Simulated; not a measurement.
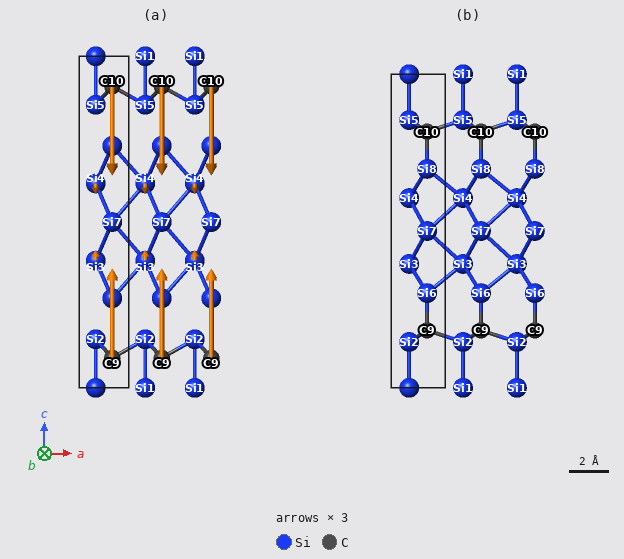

The structure of solid Si$_{4}$C (a generated structure, set up in P-6m2) before (left) and after (right) a relaxation, at one scale. The orange arrows give the displacements (the part carried along by the change of the cell is left out), 3 times their true length.

The picture is a ball-and-stick view of the cell of the calculation, repeated 3 × 1 × 1 with one cell outlined, seen along the b axis.

Level of theory: DFT PBE, scalar-relativistic, plane waves, PAW. Set-up: plane-wave cutoff 420 eV; k-point mesh 12 × 12 × 4; occupations gaussian; smearing width 0.1 eV; no spin polarisation; cell and atoms relaxed; force threshold 0.01 eV/Å; at most 80 steps.

> Describe what moved and what it gained.

The largest moves relative to the cell, 1.49 Å, are those of C9 and C10. C10 goes along −c. By element the largest moves are C 1.49 Å, Si 0.51 Å. The volume changes by +11.9 %, with a = b 2.938 → 3.195 Å (+8.7 %), c 17.034 → 16.113 Å (−5.4 %). Some distances before and after: Si1–C10 2.292 → 3.481 Å, Si6–C9 3.059 → 1.913 Å, Si2–Si6 2.705 → 3.113 Å, Si3–Si6 2.572 → 2.377 Å. New near contacts form: Si6–C9 (3.06 → 1.91 Å), Si8–C10 (3.06 → 1.91 Å). Bond angles that change, for instance: Si1–Si5–C10 60.7° → 107.9°, Si6–Si3–Si7 98.2° → 81.6°, Si6–Si3–Si6 69.7° → 84.4°. The space group stays P-6m2 (No. 187). The energy falls by 307 meV per atom in 23 accepted moves (26 points after the start). Largest force component: 0.15 eV/Å at the start, 0.00075 eV/Å at the end. The pressure goes from 0.29 to 0.00 GPa. The line search rejected the trial step at point 16 of the run, counted from 0. The SCF was repeated twice at an unchanged geometry on a basis and grid sized afresh for the cell, which shifted the energy by 3.1 meV per atom at most.

Time and hardware: the PBE cell relaxation behind this (10 atoms in its input) needed 6.7 min (wall time) on one thread of Intel Xeon Platinum 8488C (Sapphire Rapids), with a peak memory of 0.54 GiB. Launch command: `dft run input.yaml --threads 1 --pin off --max-ram 2560MiB --backend cpu --events-out ev --progress --plain --runs-dir out`. The host was shared, and the program was a development build.
